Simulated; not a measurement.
**Single-point calculation of PaC**

System: PaC (2 atoms in the cell).
Method: DFT PBEsol, scalar-relativistic, plane waves, PAW, spin-polarised.

The structure was built on a prototype by a generator; it need not be a known phase. It belongs to a series of runs on one base structure; here: volume 17.147 Å³/atom. Figures and captions count atoms from 1; the log counts them from 0 in places.

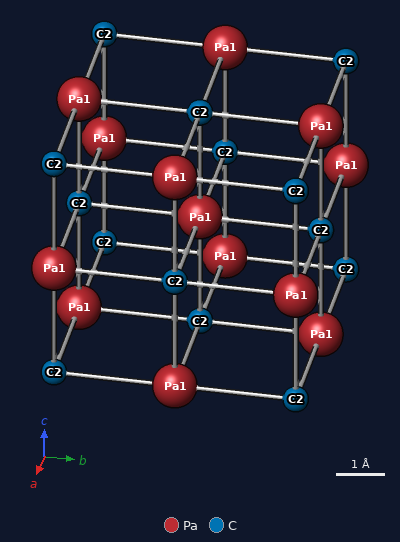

Fig. 1: The structure as given in the input (ball-and-stick view of the cell 4 times as large as that of the calculation, set on its symmetry axes, seen at an oblique angle; atoms are numbered from 1 in the order of the input). Near neighbours in the crystal (not all of them lie inside the picture): Pa has 6 C at 2.58 Å; C has 6 Pa at 2.58 Å.

**Key numbers**

- outcome: converged
- space group (tolerance 0.01 Å): Fm-3m (225)
- electrons treated: 17
- free energy: −13714.3940 eV
- Fermi energy: 15.830 eV
- gap on the k-point mesh: none (metallic)
- net moment of the cell: 0.00 μB
- integrated absolute moment: 0.00 μB
- pressure: −11.91 GPa
- largest force (length of the vector): under 0.001 eV/Å
- hardware: 4 threads of an Arm (aarch64) CPU, shared host
- wall time: 2.3 s (CPU time 5.6 s)
- peak memory: 0.41 GiB

Warnings of the run: some starting moments were not kept. Spin–orbit coupling is left out, which matters for Pa. The cell is under a tension of 11.9 GPa at this level, so it is not at its equilibrium volume.

**The input**
```yaml
crystal:
  lattice:
    - [0.0, 2.5786967358, 2.5786967358]
    - [2.5786967358, 0.0, 2.5786967358]
    - [2.5786967358, 2.5786967358, 0.0]
  atoms:
    - { symbol: Pa, position: [0.5, 0.5, 0.5], spin: 0.05 }
    - { symbol: C, position: [0.0, 0.0, 0.0] }
basis:
  ecutwfc: 420
  ecutrho_ratio: 4
kpoints:
  mp_grid: { grid: [6, 6, 6] }
hamiltonian:
  xc: pbesol
scf:
  occupations: { method: gaussian, width: 0.05 }
output:
  forces: true
  stress: true
  eigenvalues: true
  populations: true
magnetization:
  spin_polarized: true
```

Launched with:
```bash
dft run input.yaml --threads 4 --pin off --max-ram 4096MiB --backend cpu --events-out ev --progress --plain --runs-dir out
```

**Log**
```
Warning: where an SCF of this run starts from atoms to list the orders of its open shells, Pa (site 0, from 0) starts with 1.24 μB on its 5f shell, in the place of the 0.05 μB that the deck gives it: an open f shell starts with all that it can hold by Hund's first rule. To start from spheres of the given moment, type scf.initial_density.shell_occupations: []
Pa: projections on atomic orbitals take those of the free atom [Xe 4f14 5d10] 5f2 6s2 6p6 6d1 7s2, of charge +0.00 (hamiltonian.pseudopotentials.projection_atoms); the dataset's partial waves leave at most 6.5e-5 of an orbital's norm unspanned inside its sphere
band count auto-derived: 18 (N_el = 17.0; filled up to band 9; 13 by the electrons, moments and atoms)
Engine: dft, aarch64-unknown-linux-gnu
Pseudopotentials: kind: paw
Pseudopotential: Pa, paw, valence charge 13, recommended cutoff 420 eV (normal), Pa.paw
Pseudopotential: C, paw, valence charge 4, recommended cutoff 420 eV (normal), C.paw
Functional definition: PBEsol
  exchange = pbesol_x
  correlation = pbesol_c
Crystal: 2 atoms, lattice volume = 34.295 Å³
Basis set: ecut = 420 eV, 645 PW (Γ), exchange–correlation on 50×50×50 points (8 copies of the dense FFT grid, shifted against one another)
Bands: 18, of which v1, the nominal top of the filled ones, is band 9 counted from 1 (8 counted from 0)
Symmetry: 48 space group operations
Space group: Fm-3m (ITA 225), of the structure as read, at distance tolerance 3.2e-5 Å
Magnetic group: BNS 225.116 (UNI 1618), of the structure as read, at distance tolerance 3.2e-5 Å
k-points: 16 of 216
Non-local potential: Pa, projectors of the file, l = 0: 3, l = 1: 2, l = 2: 2, l = 3: 3
Non-local potential: C, projectors of the file, l = 0: 2, l = 1: 2, l = 2: 1
PAW form: soft (Blöchl's): semilocal exchange-correlation on the pseudo side does not see the compensation charge
PAW frozen core: Pa, regenerated for the run's functional, and the local potential with it (the file was generated under x = pbe(κ = 0.804, μ = 0.2195149727645171), c = pbe(β = 0.06672455060314922))
PAW frozen core: C, regenerated for the run's functional, and the local potential with it (the file was generated under x = pbe(κ = 0.804, μ = 0.2195149727645171), c = pbe(β = 0.06672455060314922))
PAW one-centre angular grid: Pa, 590 points (default); XC on 64 Gauss nodes
PAW one-centre angular grid: C, 110 points (default); XC on 64 Gauss nodes
Initial density: superposition of atomic densities (chi_scale 0.1, normalization cell, long waves kept (reshape's long-wave potential 0.00 eV rms))
Starting moments: Σ|m| = 0.05 μB on 1 of 2 sites
Initial wavefunctions: pseudopotential atomic-orbital guess
Functional: x = pbesol(κ = 0.804, μ = 0.12345679012345678), c = pbesol(β = 0.046)
SCF iter   1: F=—  HF=-13715.097312 eV  |F-HF|=—  |Δ(HF+E_count)|=         —  Δρ=7.75e-2 (↑7.75e-2 ↓4.29e-2)  dr2=3.56e0  dr2_m=7.55e-1  M=0.086 μB ∫|m|=0.135 μB  β_m=0.30  ethr=3.10e-3  ⟨swp⟩=5.9  Hψ=2706  notcnv=0
Mixer restart at iter 1: flushing history
preconditioner: auto → none  [insulator: Δε(μ)=0.078 eV  Ē_g=11.794 eV  σ=0.050 eV  W_gap=0.54  n_scr=8 (ndim 8)  ℏωp=24.6 eV  f_vac=0.000  D(μ)=0.87/eV (n_scr^D=8)  ε∞_Penn≈5.3]
SCF iter   2: F=—  HF=-13714.478870 eV  |F-HF|=—  |Δ(HF+E_count)|=   6.18e-1  Δρ=4.29e-2 (↑4.29e-2 ↓3.37e-2)  dr2=1.42e-1  dr2_m=4.05e-1  M=0.069 μB ∫|m|=0.077 μB  β_m=0.33  ethr=3.10e-3  ⟨swp⟩=2.2  Hψ=1242  notcnv=0  defer=78
SCF iter   3: F=—  HF=-13714.415782 eV  |F-HF|=—  |Δ(HF+E_count)|=   6.31e-2  Δρ=2.78e-2 (↑2.78e-2 ↓2.13e-2)  dr2=4.38e-2  dr2_m=1.73e-1  M=0.070 μB ∫|m|=0.075 μB  β_m=0.59  ethr=8.32e-4  ⟨swp⟩=2.3  Hψ=944  notcnv=0  defer=78
SCF iter   4: F=—  HF=-13714.392389 eV  |F-HF|=—  |Δ(HF+E_count)|=   2.34e-2  Δρ=1.86e-3 (↑1.86e-3 ↓1.32e-3)  dr2=2.25e-4  dr2_m=7.37e-4  M=0.034 μB ∫|m|=0.035 μB  β_m=0.60  ethr=2.58e-4  ⟨swp⟩=2.4  Hψ=1029  notcnv=0  defer=78
SCF iter   5: F=—  HF=-13714.393194 eV  |F-HF|=—  |Δ(HF+E_count)|=   8.05e-4  Δρ=5.62e-4 (↑5.62e-4 ↓3.67e-4)  dr2=9.53e-5  dr2_m=4.57e-5  M=0.023 μB ∫|m|=0.023 μB  β_m=0.80  ethr=1.33e-6  ⟨swp⟩=2.2  Hψ=861  notcnv=0  defer=78
SCF iter   6: F=—  HF=-13714.393799 eV  |F-HF|=—  |Δ(HF+E_count)|=   6.06e-4  Δρ=2.43e-4 (↑2.43e-4 ↓1.20e-4)  dr2=3.17e-5  dr2_m=5.87e-6  M=0.010 μB ∫|m|=0.010 μB  β_m=0.90  ethr=5.61e-7  ⟨swp⟩=2.0  Hψ=846  notcnv=0  defer=78
SCF iter   7: F=—  HF=-13714.393982 eV  |F-HF|=—  |Δ(HF+E_count)|=   1.83e-4  Δρ=5.46e-5 (↑5.46e-5 ↓3.05e-5)  dr2=2.11e-6  dr2_m=2.93e-7  M=0.002 μB ∫|m|=0.002 μB  β_m=0.95  ethr=1.86e-7  ⟨swp⟩=2.0  Hψ=848  notcnv=0  defer=78
SCF iter   8: F=—  HF=-13714.393988 eV  |F-HF|=—  |Δ(HF+E_count)|=   5.39e-6  Δρ=6.35e-6 (↑4.14e-6 ↓6.35e-6)  dr2=1.13e-8  dr2_m=6.96e-9  M=-0.000 μB ∫|m|=0.000 μB  β_m=0.97  ethr=1.24e-8  ⟨swp⟩=2.0  Hψ=848  notcnv=0  defer=78
iter 9 did not close the SCF: its close was put off for a magnetic moment that had not settled (scf_convergence_deferred on its scf_iter line)
SCF iter   9: F=-13714.393988 eV  HF=-13714.393988 eV  |F-HF|=2.01e-9  |Δ(HF+E_count)|=   4.11e-8  Δρ=2.84e-6 (↑8.38e-7 ↓2.84e-6)  dr2=3.28e-9  dr2_m=9.17e-10  M=-0.000 μB ∫|m|=0.000 μB  β_m=0.99  ethr=6.67e-11  ⟨swp⟩=7.2  Hψ=2725  notcnv=0
iter 10 did not close the SCF: its close was put off for a magnetic moment that had not settled (scf_convergence_deferred on its scf_iter line)
SCF iter  10: F=-13714.393988 eV  HF=-13714.393988 eV  |F-HF|=6.91e-11  |Δ(HF+E_count)|=   1.40e-9  Δρ=6.03e-7 (↑1.97e-7 ↓6.03e-7)  dr2=1.39e-10  dr2_m=3.48e-11  M=-0.000 μB ∫|m|=0.000 μB  β_m=0.99  ethr=1.93e-11  ⟨swp⟩=1.1  Hψ=1436  notcnv=0
SCF iter  11: F=-13714.393988 eV  HF=-13714.393988 eV  |F-HF|=5.73e-10  |Δ(HF+E_count)|=  1.75e-10  Δρ=6.01e-7 (↑5.54e-7 ↓6.01e-7)  dr2=6.76e-10  dr2_m=1.74e-12  M=-0.000 μB ∫|m|=0.000 μB  ethr=1.00e-12  ⟨swp⟩=1.0  Hψ=1491  notcnv=0
SCF 1 converged in 11 iterations: F = -13714.393988 eV  dr2 = 6.76e-10
  greatest PAW one-centre occupation: 0.985 electrons in one spin orbital (limit 2), on the Pa atom at site 0 (counted from 0), in its partial waves of l = 0
```

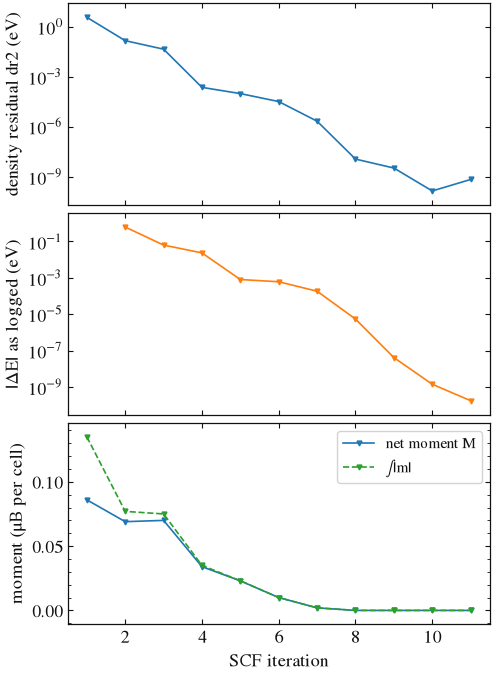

Fig. 2: Convergence of the self-consistent field: density residual dr2, size of the energy change and magnetic moment against the SCF iteration. The residual comes down, with one marked jump up, by a factor of about 5, at step 11. The net moment stays at 0.0 μB per cell, and ∫|m| falls to zero.

```
WARN: the starting moments were not kept: the SCF closed with an absolute magnetisation of 6.0e-6 μB, where they sum to 0.05 μB in size (1 site). That is at most 0.1 of that sum. Measured as dr2_m measures the in/out step, that magnetisation stands 6.4e-12 eV from none, at or under the dr2_threshold of 1.0e-7 eV: it is no larger than a step whose dr2_m would equal this threshold. The system may hold no moment; this SCF shows only that its start led to no more than that. To try another start: raise the starting moments (crystal.atoms[].spin, magnetization.per_species, magnetization.initial_magnetization, or on a non-collinear deck that types none of these the spinor_matrix: blocks that start its atoms; where the total moment is fixed, keep their sum and leave initial_magnetization as it is; typed ones take the place of any that the run laid by itself, positive ones on a crystal's lanthanoids without a Hubbard term where scf.initial_density.shell_occupations: [] is typed) or, if the notice of its spin-set hold's release reads "site moments contracting" or "site moments show no strong build", lengthen the hold (scf.mixing.spin_hold: { on: { confirm: 4 } }). Each may lead to a state that holds a moment. A second SCF, from the converged charge density, with the starting moments and any scf.initial_density.shell_occupations laid on it anew, would have followed, and was not run: the deck does not ask for one (magnetization.retry_lost_moments is false, the default). To let it run, set magnetization.retry_lost_moments: true and run the deck again, where that key's refused combinations let it; where memory then withholds it, that run's warning says so.
SCF converged after 11 iterations
Magnetization: -0.0000 μB (8.5000 up, 8.5000 down)
Absolute magnetization: 0.0000 μB (∫|ρ↑−ρ↓|, with the PAW one-centre terms)
Spin contamination: 0.0000 ħ² per cell (⟨S²⟩ above its minimum at these occupations)
Per-site moments (μB) at R_I (Å): [(-2.8302199899476287e-6, 1.0637124035175), (-8.23967445569996e-7, 1.0637124035175)]
Free energy (F): -13714.393988 eV
Harris-Foulkes:  -13714.393988 eV  (|F-HF|=5.73e-10)
Internal energy: -13714.390587 eV  (E = F + TS)
E sigma→0 (E₀):  -13714.392288 eV
Entropy (-TS):   -0.003400 eV (-1.700 meV/atom)
Fermi energy:    15.829872 eV
--- Per-component energies (eV) ---
  E_band       = 48.872928
  E_kinetic    = 332.355409
  E_local      = -371.968284  (includes V_loc(G=0)·N_el)
  E_nonlocal   = 211.280010
  E_hartree    = 109.925482
  E_xc         = -282.707152
  E_vxc        = -239.049193  (∫ρ·V_xc dr)
  E_paw        = -12371.137751  (= ΣΔE_a)
  E_vpaw       = -103.596331  (= ΣTr[D̂ρ^β])
  E_aug_tail   = 0.000008  (compensation charges beyond the density's cutoff)
  E_ewald      = -1342.317173
  E_core_change = 0.178863  (= ΣΔE_core)
  E_smearing   = -0.003400  (= −TS)
  E_closure    = -0.000000  (closes the sum)
  Σ components = -13714.393988   (vs F -13714.393988, Δ=0.00e0)
--- Forces (eV/Å), atoms counted from 1 ---
  atom   1  Pa     0.00000000     0.00000000     0.00000000
  atom   2  C     -0.00000000     0.00000000    -0.00000000
  max |Σ_I F_I| component: 1.26e-29 eV/Å
--- Stress (GPa, compression-positive) ---
      -11.911188      -0.000000       0.000000
       -0.000000     -11.911188       0.000000
        0.000000       0.000000     -11.911188
  P = ⅓ Tr σ = -11.9112 GPa (-119.112 kbar)
--- Band table (eV; the first three rows and the last of 32) ---
  k-point 0 ↑: bands = ["-25.8016", "-1.4097", "-1.4097", "-1.4097", "5.6685", "14.4675", "14.4675", "14.4675", "16.0595", "17.3544", "17.3544", "17.3544", "17.8412", "17.8412", "17.8412", "19.8505", "19.8505", "20.3363"]
  k-point 1 ↑: bands = ["-25.7677", "-2.0388", "-1.4536", "-1.4536", "6.5149", "13.6456", "14.1262", "14.1262", "15.7985", "17.0075", "17.0075", "17.6319", "17.8513", "18.0940", "18.0940", "19.2586", "19.2586", "20.2999"]
  k-point 2 ↑: bands = ["-25.6990", "-3.0379", "-1.5395", "-1.5395", "8.0281", "12.1165", "13.4972", "13.4972", "16.1339", "16.7917", "16.7917", "17.6664", "17.6664", "17.7644", "17.8716", "20.7473", "20.7473", "21.0224"]
  k-point 15 ↓: bands = ["-25.6188", "-2.8600", "-2.3577", "-2.1841", "6.8190", "13.6479", "14.7236", "15.7087", "15.7967", "16.6670", "17.0788", "17.2117", "17.4245", "17.5496", "18.2664", "20.1023", "21.9063", "23.8481"]
--- Löwdin populations: 2 sites ---
  site symbol       q [e]    m [muB]
     0     Pa     12.6546    -0.0000
     1      C      4.3164    -0.0000
  spilling = 0.001705 (of n_electrons = 17.000000)
```

**File populations.tsv**
```
# site	symbol	l	j	q_up	q_dn
# orbitals = lowdin
# n_electrons = 17.000000
# spilling = 0.001705
# projection_atom_Pa: [Xe 4f14 5d10] 5f2 6s2 6p6 6d1 7s2
0	Pa	0_6S	-	0.928103	0.928103
0	Pa	0_7S	-	0.243727	0.243727
0	Pa	1_6P	-	2.963663	2.963663
0	Pa	2_6D	-	1.481253	1.481254
0	Pa	3_5F	-	0.710550	0.710554
1	C	0_2S	-	0.608886	0.608886
1	C	1_2P	-	1.549323	1.549324
```

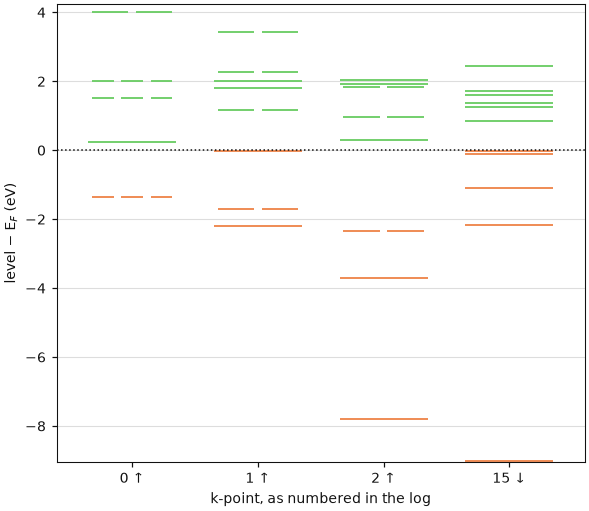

Fig. 3: Kohn–Sham levels near the Fermi level (dotted) at the few k-points that the log prints; levels within 0.02 eV of each other stand side by side. The system is metallic on the full mesh.
